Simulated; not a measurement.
System: GaAs.

Computed with an electronic-structure code: relaxed lattice of one prototype by several density functionals, zero stress, symmetry kept, spin-unpolarised plane waves.

prototype wurtzite; atoms in cell 4; periodic directions 3.

Describe the result: the volume per atom by functional. The cases: r2SCAN; PBEsol; PBE.

PBEsol gives 22.638 Å³, r2SCAN 22.746 Å³ and PBE 23.687 Å³. The lattice constant a, in Å, is 3.994 for r2SCAN, 3.990 for PBEsol and 4.049 for PBE. The lattice constant c, in Å, is 6.585 for r2SCAN, 6.567 for PBEsol and 6.672 for PBE.

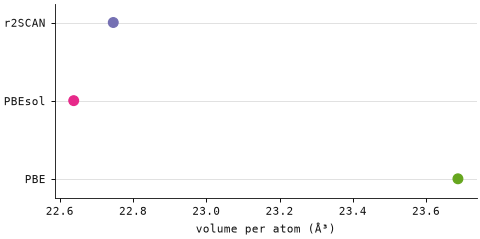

Run times: 3 timed runs behind this (inputs of 4 atoms) needed 16 to 42 s of wall time each, on 2 threads of Arm Neoverse V1. The hosts were shared, so the times are rough. The program was a development build.
